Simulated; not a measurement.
**A series of single points on Cu**

System: Cu (P6₃/mmc, 4 atoms in the cell).
Method: DFT, PBEsol, plane waves (420 eV) with PAW, scalar-relativistic, no spin polarisation.

The 5 runs differ only in the geometry, by an even scaling of the cell at fixed fractional positions.

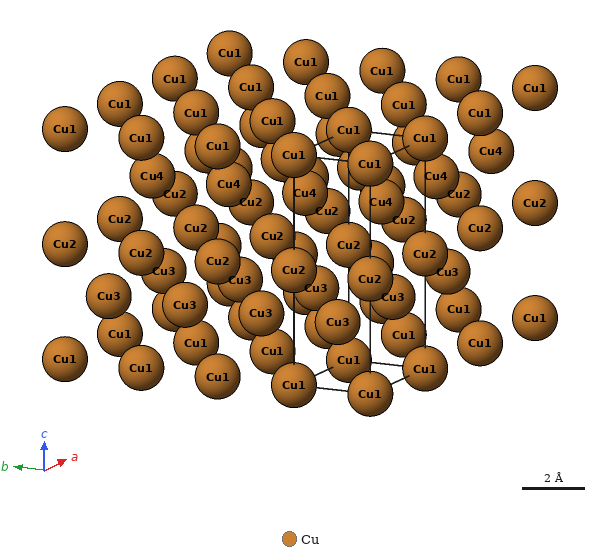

Figure 1. The structure of run 3 (spheres-only view of the cell of the calculation, repeated 3 × 4 × 1, seen at an oblique angle; atoms are numbered from 1 in the order of the input).

### Input of run 3
```yaml
crystal:
  lattice:
    - [2.5534472733, 0.0, 0.0]
    - [-1.2767236367, 2.2113502059, 0.0]
    - [0.0, 0.0, 8.3415221397]
  atoms:
    - { symbol: Cu, position: [1.0, 1.0, 0.0] }
    - { symbol: Cu, position: [1.0, 1.0, 0.5] }
    - { symbol: Cu, position: [0.3333333333, 0.6666666667, 0.25] }
    - { symbol: Cu, position: [0.6666666667, 0.3333333333, 0.75] }
hamiltonian:
  xc: pbesol
  pseudopotentials:
    kind: paw
    paw:
      Cu: "pseudopotentials/Cu.paw"
basis:
  ecutwfc: 420
  fft_grid_basis: typed
kpoints:
  mp_grid: { grid: [16, 16, 5], shift: [0, 0, 0] }
magnetization:
  spin_polarized: false
scf:
  occupations: { method: fermi_dirac, width: 0.1 }
  lower_state_search: "off"
output:
  stress: true
```

Lattice vectors (Å) and fractional positions of run 3:
```
   2.553447    0.000000    0.000000
  -1.276724    2.211350    0.000000
   0.000000    0.000000    8.341522
Cu  1.000000  1.000000  0.000000
Cu  1.000000  1.000000  0.500000
Cu  0.333333  0.666667  0.250000
Cu  0.666667  0.333333  0.750000
```

Run 4 differs from it as follows:
```diff
-    - [2.5534472733, 0.0, 0.0]
-    - [-1.2767236367, 2.2113502059, 0.0]
-    - [0.0, 0.0, 8.3415221397]
+    - [2.5857728223, 0.0, 0.0]
+    - [-1.2928864112, 2.2393449526, 0.0]
+    - [0.0, 0.0, 8.4471222379]
```

### Results, with one run withheld

| run | volume per atom (Å³) | free energy per atom, from the lowest run given (meV) | pressure (GPa) |
| --- | --- | --- | --- |
| 1 | 9.964 | 101.31 | 29.43 |
| 2 | 10.417 | 36.10 | 17.20 |
| 3 | 11.775 | 0.00 | −5.94 |
| 4 | 12.228 | ? | ? |
| 5 | 12.681 | 59.04 | −14.26 |

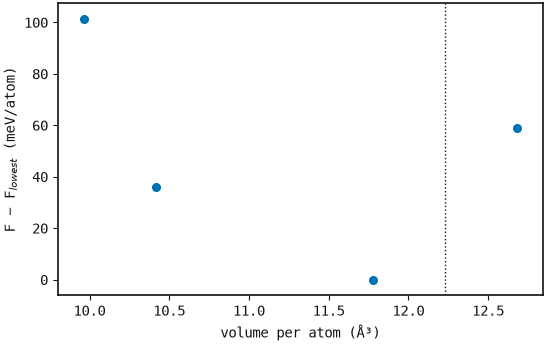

Figure 2. Free energy per atom of the runs given; the dotted line marks run 4.

Estimate the energy of run 4 from the others.

A quadratic polynomial in V^(−2/3) (the Birch–Murnaghan form), fitted to the 4 runs given, misses them by at most 1.09 meV per atom. With x = V^(−2/3) − 0.20068 Å⁻², it reads F = −6.413 + 1799.6 x + 3.4079e+05 x² (meV per atom). At run 4 it gives 22.83 meV per atom, and the run itself gives 23.66. The slope of the fit gives a pressure −dF/dV of −10.81 GPa there, and the run prints −10.61 GPa. The two needn't agree exactly: the fit is approximate, and the printed stress carries an error of its own. The fit has its minimum at 11.347 Å³ per atom, where V d²F/dV² gives 168 GPa. Cell shape and fractional positions are held, so this is the stiffness under even scaling; the relaxed bulk modulus wasn't computed.

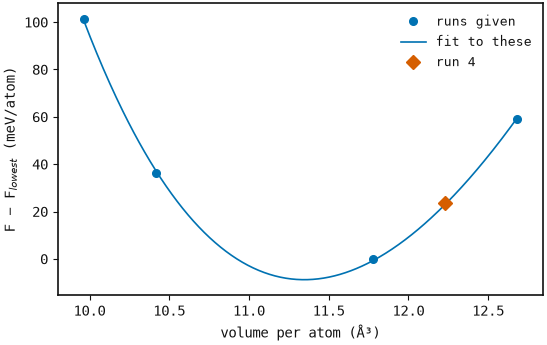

Figure 3. The fit and the withheld run.

### Output, shortened to warnings, some set-up lines, iterations and results (run 4)
```
Warning: [file] the record states the generating functional pbe (its physics header spells it `PBE`), which answers neither for hamiltonian.xc's functional nor for the pbesol family's — results may be inconsistent (PPs are generated against a specific XC)
Basis set: ecut = 420 eV, 959 PW (Γ)
Symmetry: 24 space group operations
k-points: 90 of 1280
Initial density: superposition of atomic densities (neutral atoms: chi_scale 0, normalization atom), corrected by the library's trained network
[...]
SCF iter   1: F=—  HF=-26354.988825 eV  |F-HF|=—  |Δ(HF+E_count)|=         —  Δρ=2.14e-2  dr2=1.18e-1  ethr=1.77e-3  ⟨swp⟩=4.7  Hψ=11430  notcnv=0
SCF iter   2: F=—  HF=-26354.964030 eV  |F-HF|=—  |Δ(HF+E_count)|=   2.48e-2  Δρ=1.90e-3  dr2=1.27e-3  ethr=1.56e-4  ⟨swp⟩=2.0  Hψ=6829  notcnv=0  defer=10
SCF iter   3: F=—  HF=-26354.962950 eV  |F-HF|=—  |Δ(HF+E_count)|=   1.08e-3  Δρ=2.32e-3  dr2=1.83e-3  ethr=1.67e-6  ⟨swp⟩=2.0  Hψ=5988  notcnv=0  defer=10
SCF iter   4: F=—  HF=-26354.962277 eV  |F-HF|=—  |Δ(HF+E_count)|=   6.73e-4  Δρ=2.46e-4  dr2=1.82e-5  ethr=1.67e-6  ⟨swp⟩=2.0  Hψ=5598  notcnv=0  defer=10
SCF iter   5: F=—  HF=-26354.962352 eV  |F-HF|=—  |Δ(HF+E_count)|=   7.52e-5  Δρ=1.20e-4  dr2=3.85e-6  ethr=2.39e-8  ⟨swp⟩=2.0  Hψ=7298  notcnv=0  defer=10
SCF iter   6: F=—  HF=-26354.962351 eV  |F-HF|=—  |Δ(HF+E_count)|=   1.03e-6  Δρ=5.30e-5  dr2=1.74e-6  ethr=5.06e-9  ⟨swp⟩=2.0  Hψ=5781  notcnv=0  defer=10
SCF iter   7: F=—  HF=-26354.962351 eV  |F-HF|=—  |Δ(HF+E_count)|=   1.99e-7  Δρ=2.17e-5  dr2=3.72e-7  ethr=2.30e-9  ⟨swp⟩=1.0  Hψ=3862  notcnv=0  defer=10
SCF iter   8: F=-26354.962351 eV  HF=-26354.962351 eV  |F-HF|=2.06e-8  |Δ(HF+E_count)|=   7.13e-8  Δρ=4.54e-6  dr2=1.99e-8  ethr=1.32e-10  ⟨swp⟩=4.1  Hψ=13733  notcnv=0
SCF 1 converged in 8 iterations: F = -26354.962351 eV  dr2 = 1.99e-8
SCF converged after 8 iterations
Free energy (F): -26354.962351 eV
Harris-Foulkes:  -26354.962351 eV  (|F-HF|=2.06e-8)
Internal energy: -26354.916551 eV  (E = F + TS)
E sigma→0 (E₀):  -26354.939451 eV
Entropy (-TS):   -0.045800 eV (-11.450 meV/atom)
Fermi energy:    15.804737 eV
--- Per-component energies (eV) ---
  E_band       = -1493.481429
  E_kinetic    = 1198.429998
  E_local      = -16454.228864  (includes V_loc(G=0)·N_el)
  E_nonlocal   = 1567.945784
  E_hartree    = 7227.623070
  E_xc         = -354.596912
  E_vxc        = -459.545995  (∫ρ·V_xc dr)
  E_paw        = -6507.247181  (= ΣΔE_a)
  E_vpaw       = -1801.327227  (= ΣTr[D̂ρ^β])
  E_aug_tail   = 0.001055  (compensation charges beyond the density's cutoff)
  E_ewald      = -13033.668309
  E_core_change = 0.824809  (= ΣΔE_core)
  E_smearing   = -0.045800  (= −TS)
  E_closure    = -0.000000  (closes the sum)
  Σ components = -26354.962351   (vs F -26354.962351, Δ=0.00e0)
--- Stress (GPa, compression-positive) ---
      -10.622023       0.000000       0.000000
        0.000000     -10.622023       0.000000
        0.000000       0.000000     -10.590346
  P = ⅓ Tr σ = -10.6115 GPa (-106.115 kbar)
```

Warnings of the run: the PAW datasets were made with another functional.

Cost: 5 timed runs behind this (PBEsol equation of state; inputs of 4 atoms) took 2.8 to 4.6 s of wall time each (median 3.6 s), on 2 threads of Intel Xeon Platinum 8488C (Sapphire Rapids). The hosts were shared with other jobs. The program was a development build.
